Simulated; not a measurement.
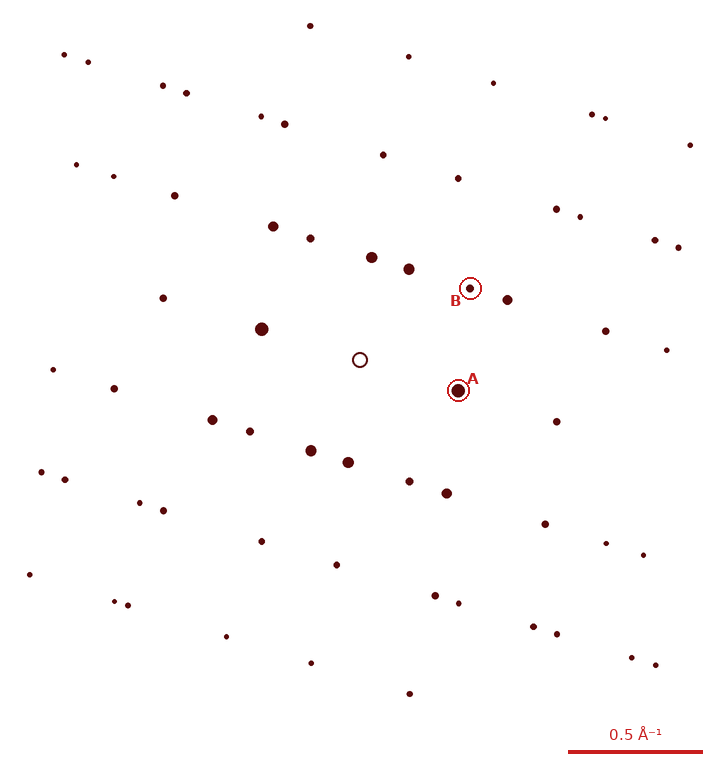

Simulated selected-area electron diffraction pattern (200 kV, kinematic approximation, thin crystal, B = 0.5 Å² for all atoms). Two individuals of a reflection twin are superposed (a geometric construction: whether this twin forms is not tested). Crystal: In, space group P6_3/mmc (No. 194), a = 3.35 Å, c = 5.68 Å (hexagonal axes), zone axis [211]. Structure: the geometry relaxed at fixed volume with DFT r2SCAN, scalar-relativistic, plane waves, PAW; the starting structure was generated, so it need not be a known form of this composition.

```csv
atom,site,symmetry,x,y,z
In,2d,-6m2,0.3333,0.6667,0.7500
```

In the first individual spot A is -1 1 1 and spot B is -1 0 2.

Q: On which plane is the crystal twinned?

A: (1-1-1). The spot positions of the combined pattern are mirror-symmetric about the row through 1 -1 -1 (d = 2.585 Å), which both individuals share, while a single individual has only symmetry 2mm without that mirror line. Friedel's law adds a mirror line at right angles, along which no low-index reflection lies.

Q: Which other reflections coincide?

A: Within the frame only the reflections of the common row coincide.

Time and hardware: the r2SCAN fixed-volume relaxation behind this (2 atoms in its input) took 60 s (wall time) on 2 threads (processor not recorded). The program was a development build.
